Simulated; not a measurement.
**WSe₃: density, localisation and related maps**

Input file:

```
crystal:
  lattice:
    - [4.8870832644, 0.0, 0.0]
    - [0.0, 4.8870832644, 0.0]
    - [0.0, 0.0, 4.8870832644]
  atoms:
    - { symbol: W, position: [0.0, 0.0, 0.0] }
    - { symbol: Se, position: [0.0, 0.0, 0.5] }
    - { symbol: Se, position: [0.0, 0.5, 0.0] }
    - { symbol: Se, position: [0.5, 0.0, 0.0] }
basis:
  ecutwfc: 420
kpoints:
  mp_grid: { grid: [10, 10, 10] }
hamiltonian:
  xc: pbesol
scf:
  occupations: { method: gaussian, width: 0.1 }
output:
  forces: true
  stress: true
  eigenvalues: true
  write_density: true
  write_potential: true
  elf: true
  volumetric_format: npy
relax:
  adjacent_minimum: "off"
  f_tol: 0.005
  max_steps: 80
  cell: { stress_tol: 0.05 }
```

Run with:

```sh
dft run input.yaml --threads 2 --pin off --max-ram 6144MiB --backend cpu --events-out ev --progress --plain --runs-dir out
```

Below, planes, directions and counts refer to the conventional cell (a = 4.89 Å, b = 4.89 Å, c = 4.89 Å, α = 90.00°, β = 90.00°, γ = 90.00°).

Space group Pm-3m.

All numbers below come from DFT PBEsol, scalar-relativistic, plane waves, PAW.

In a PAW calculation such maps are meaningful between the atoms, not at the nuclei.

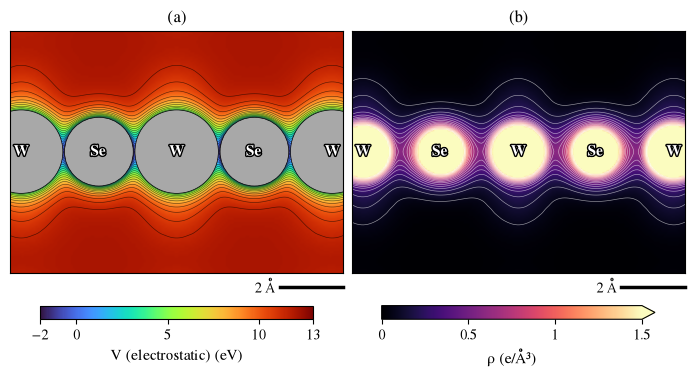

Figure 1. (a) electrostatic potential (local pseudopotential plus Hartree) felt by an electron; (b) valence electron density on the (011) plane of the conventional cell. Grey discs cover the atomic cores in the potential map.

Question: Describe what can be read from this map.

Answer: The section cuts through W and Se sites. W–Se (2.44 Å): ρ is about 0.59 e/Å³ halfway. The density dies away to nearly zero in the voids. Outside the cores the potential energy rises away from the atoms and is highest about 3.3 Å from the nearest atoms; its zero is arbitrary.

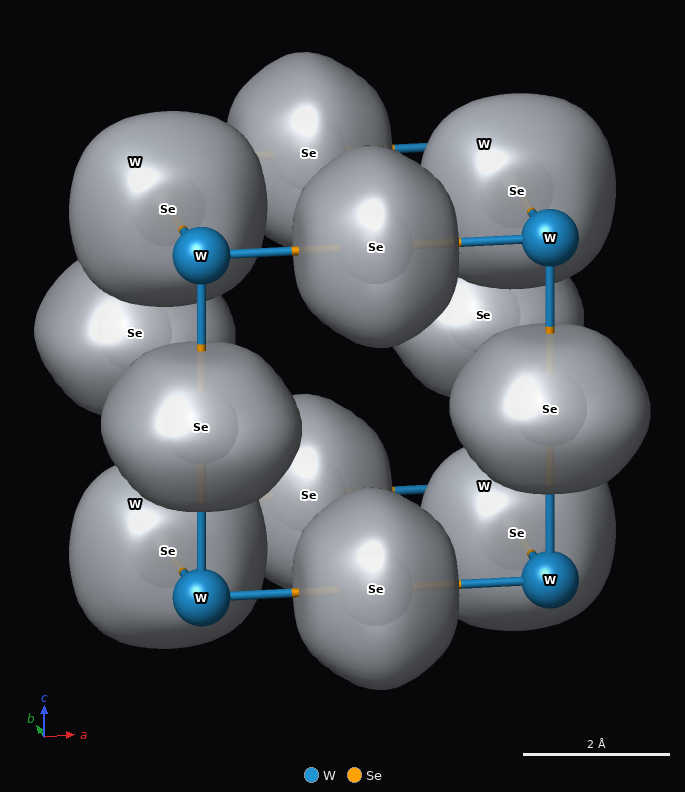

Figure 2. Isosurface of the electron localisation function at 0.6 (grey), seen slightly off an axis. Core shells and regions of very low density are left out. Sticks mark near contacts.

Question: Identify the bonds, lone pairs and shells in this picture.

Answer: The surface consists of three regions wrapped around Se (the valence shell of each), counted in one cell of 4 atoms. Regions shared between cells count once.


W–Se (2.44 Å): the ELF is about 0.40 at the midpoint.

Question: Metal or insulator at this level of theory?

Answer: It has no gap at the Fermi level in this calculation; for some compounds with open d or f shells that is a failure of the functional, or of the magnetic order tried, and not a property.

Timing: a run of the PBEsol cell relaxation behind this (4 atoms in its input) took 26 s (wall time) on 2 threads of Arm Neoverse V1, with a peak memory of 0.51 GiB. The host was shared with other jobs. The program was a development build.
